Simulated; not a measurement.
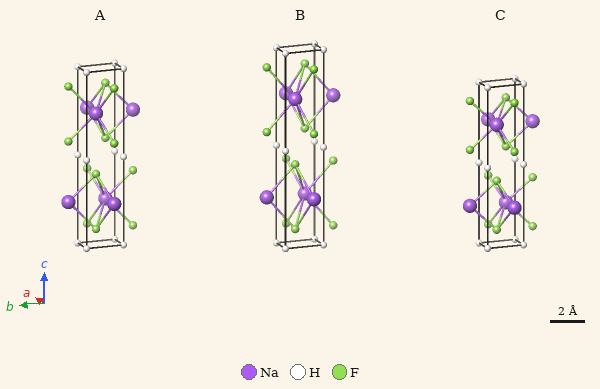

3 geometries from one relaxation of a crystal of NaHF₂ (built on the RbScO2-194 type type), in shuffled order. The picture is a ball-and-stick view of the cell of the calculation, seen from a free direction.

Level of theory: DFT, PBEsol, plane waves, PAW. Set-up: plane-wave cutoff 420 eV; k-point mesh 9 × 9 × 2; occupations fermi dirac; smearing width 0.03 eV; no spin polarisation; cell and atoms relaxed; force threshold 0.01 eV/Å; at most 120 steps.

Put them in the order of the run, from the start to the converged end.

B, A, C. They are steps 0, 2, 13, at +272 meV per atom, +59.8 meV per atom relative to the last. The largest moves relative to the cell, 0.13 Å, are those of F atoms. H and Na stay in place. The volume changes by −26.5 %, with a = b 2.993 → 2.827 Å (−5.5 %), c 11.762 → 9.692 Å (−17.6 %). Some distances before and after: F–Na 2.605 → 2.199 Å, Na–Na 2.993 → 2.827 Å. Bond angles that change, for instance: F–Na–F 96.9° → 84.2°, Na–F–Na 70.1° → 80.0°, F–Na–F 70.1° → 80.0°. The space group stays P6_3/mmc (No. 194). Over 10 accepted moves (13 points after the start) the energy falls by 272 meV per atom. Largest force component: 1 eV/Å at the start, under 0.0001 eV/Å at the end. Pressure: −12.91 GPa at the start and −0.01 GPa at the end. At 3 points the geometry stayed and the basis and grid were re-selected for the new cell (energy shift of 2.8 meV per atom at most each time). Cost: 17 s on 4 threads of Arm Neoverse V1 (shared host), peak memory 0.41 GiB.
